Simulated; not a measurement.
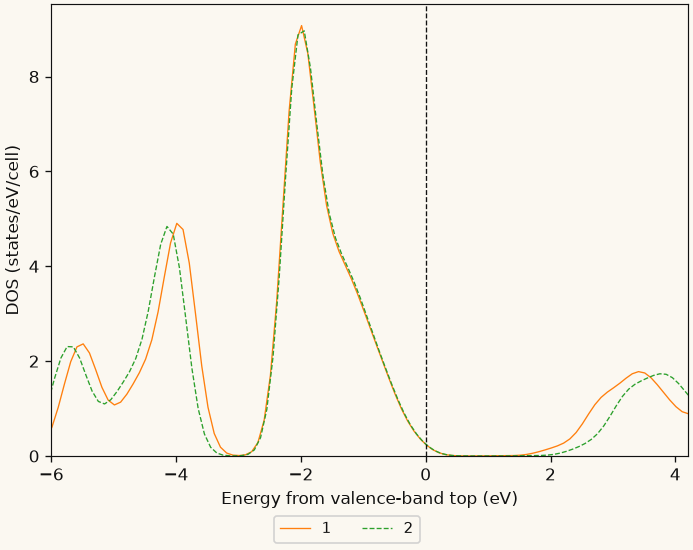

Total densities of states of CuI (zincblende type before straining), space group R3m, 2 atoms in the primitive cell, relaxed with r2SCAN, then under −2.22 % epitaxial 111 strain (a = 4.165 Å, c = 10.619 Å (hexagonal axes)), by two methods on the same cell. The DOS curves are built from the levels of the k mesh with Gaussians 0.55 eV wide, which also blur the band edges; ripples of that width can come from the mesh. Each is counted from its own valence-band top.

### Which curve is which? The methods: PBE, r2SCAN.

1 is PBE; 2 is r2SCAN. PBE gives a gap of 1.21 eV and r2SCAN gives a gap of 1.71 eV.

Settings. PBE: built-in PAW set, no spin polarisation, no spin-orbit coupling, 8×8×8 k mesh, 420 eV cutoff, Fermi-Dirac smearing of 0.02 eV. r2SCAN: built-in PAW set, no spin polarisation, no spin-orbit coupling, 8×8×8 k mesh, 500 eV cutoff, fixed occupations.

Gaps are the smallest over all k points computed. Spin-orbit coupling is left out, which matters for I. LDA, GGA and most meta-GGA functionals understate gaps. r2SCAN: the PAW data sets were made with another functional.

Wall time of the runs with 2 atoms in the input: PBE single point, 2 s; r2SCAN single point, 5.5 s. They ran on 4 threads (processor not recorded). The times give a sense of scale, and aren't a controlled comparison. The program was a development build.
